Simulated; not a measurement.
```
Ga In As
1.0
     4.14272    0.00000    0.00000
    -2.07136    3.58770    0.00000
     0.00000    0.00000   40.64516
Ga In As
9 3 12
Direct
  0.66667 0.33333 0.33089
  0.33333 0.66667 0.66422
  0.00000 0.00000 0.99755
  0.00000 0.00000 0.25002
  0.66667 0.33333 0.58335
  0.33333 0.66667 0.91668
  0.33333 0.66667 0.16907
  0.00000 0.00000 0.50240
  0.66667 0.33333 0.83574
  0.66667 0.33333 0.08375
  0.33333 0.66667 0.41708
  0.00000 0.00000 0.75041
  0.00000 0.00000 0.31131
  0.66667 0.33333 0.64465
  0.33333 0.66667 0.97798
  0.33333 0.66667 0.23036
  0.00000 0.00000 0.56369
  0.66667 0.33333 0.89703
  0.66667 0.33333 0.14941
  0.33333 0.66667 0.48274
  0.00000 0.00000 0.81608
  0.00000 0.00000 0.05853
  0.66667 0.33333 0.39186
  0.33333 0.66667 0.72520
```

Space group R3m; started from the ordered alloy on zincblende lattice prototype, which need not be the ambient phase.

Theory: DFT, PBE, plane waves, PAW.

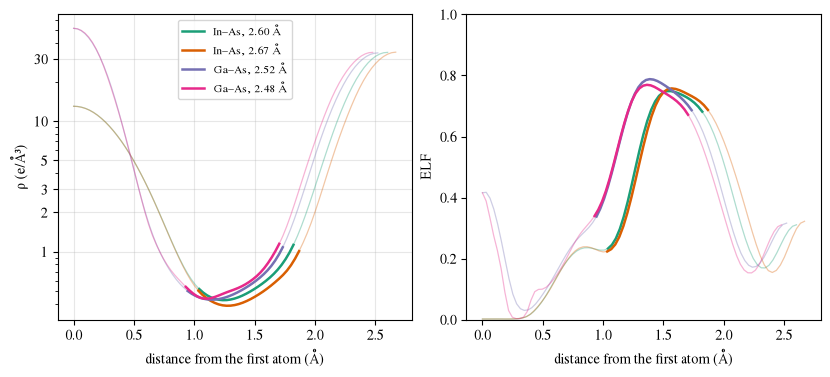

InGa$_{3}$As$_{4}$. Valence pseudo-density and ELF along straight lines between neighbouring atoms. Thin, pale parts lie inside the atomic spheres.

The density is the valence pseudo-density of a PAW calculation; it isn't the true density close to the nuclei.

Question: What can be read from the curves?

Answer: In–As (2.60 Å): ρ is about 0.43 e/Å³ halfway; the ELF peaks at about 0.75 between the atoms.
In–As (2.67 Å): ρ at the midpoint is about 0.39 e/Å³; the ELF peaks at about 0.75 between the atoms, as expected for a covalent bond.
Ga–As (2.52 Å): ρ at the midpoint is about 0.45 e/Å³; the ELF peaks at about 0.80 between the atoms (a covalent bond).
Ga–As (2.48 Å): ρ at the midpoint is about 0.48 e/Å³; the ELF peaks at about 0.75 between the atoms, as expected for a covalent bond.

Timing: the PBE relaxation behind this (8 atoms in its input) took 92 s of wall time on 2 threads of AMD EPYC 7R13 (Zen 3), with a peak memory of 0.86 GiB. The command was `dft run input.yaml --threads 2 --pin off --max-ram 29491MiB --backend cpu --events-out ev --progress --plain --runs-dir out`. The host was shared, and the program was a development build.
